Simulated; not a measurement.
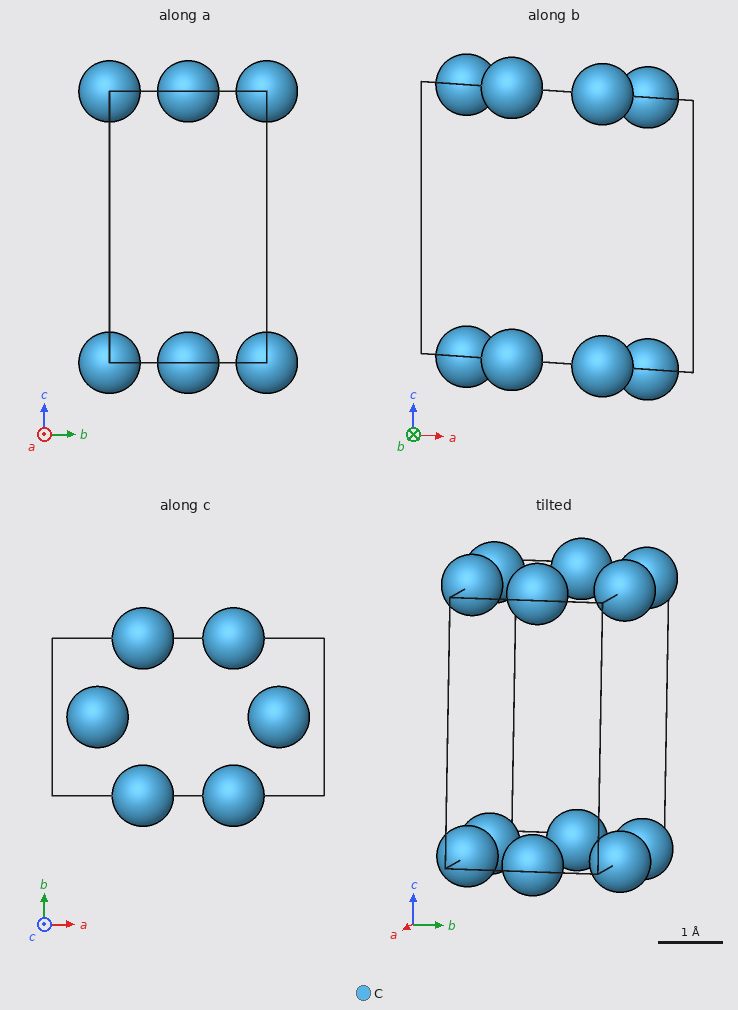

Spheres-only representation of a periodic structure, projected along the a axis, along the b axis, along the c axis and slightly off an axis. Thin lines show the conventional unit cell, with boundary atoms drawn in all their periodic places.

Lattice parameters: a = 4.2724 Å, b = 2.4666 Å, c = 4.2643 Å, α = 90.000°, β = 94.009°, γ = 90.000°.

**Reconstruct the structure as a CIF in P1 with every atom of the cell.**

```cif
data_structure
_symmetry_space_group_name_H-M 'P 1'
_symmetry_Int_Tables_number 1
_cell_length_a 4.2724
_cell_length_b 2.4666
_cell_length_c 4.2643
_cell_angle_alpha 90.000
_cell_angle_beta 94.009
_cell_angle_gamma 90.000
_cell_volume 44.83
loop_
_atom_site_label
_atom_site_type_symbol
_atom_site_fract_x
_atom_site_fract_y
_atom_site_fract_z
_atom_site_occupancy
C1 C 0.8333 0.5000 0.0000 1
C2 C 0.6667 0.0000 0.0000 1
C3 C 0.3333 0.0000 0.0000 1
C4 C 0.1667 0.5000 0.0000 1
```

The structure comes from a random cell made by a generator, so it need not be a real form of the element. Earlier steps of the study, as a rule a relaxation of our own, may have changed the cell and positions, so they can lie some per cent off the listed ones. It went into a calculation with the program.

Run time: the PBE single point behind this (2 atoms in its input) needed 55 s of wall time on one thread of Intel Xeon at 2.5 GHz (Skylake/Cascade Lake), with a peak memory of 0.37 GiB. Launch command: `dft run input.yaml --threads 1 --pin off --max-ram 2560MiB --backend cpu --events-out ev --progress --plain --runs-dir out`. The host was shared with other jobs. The program was a development build.
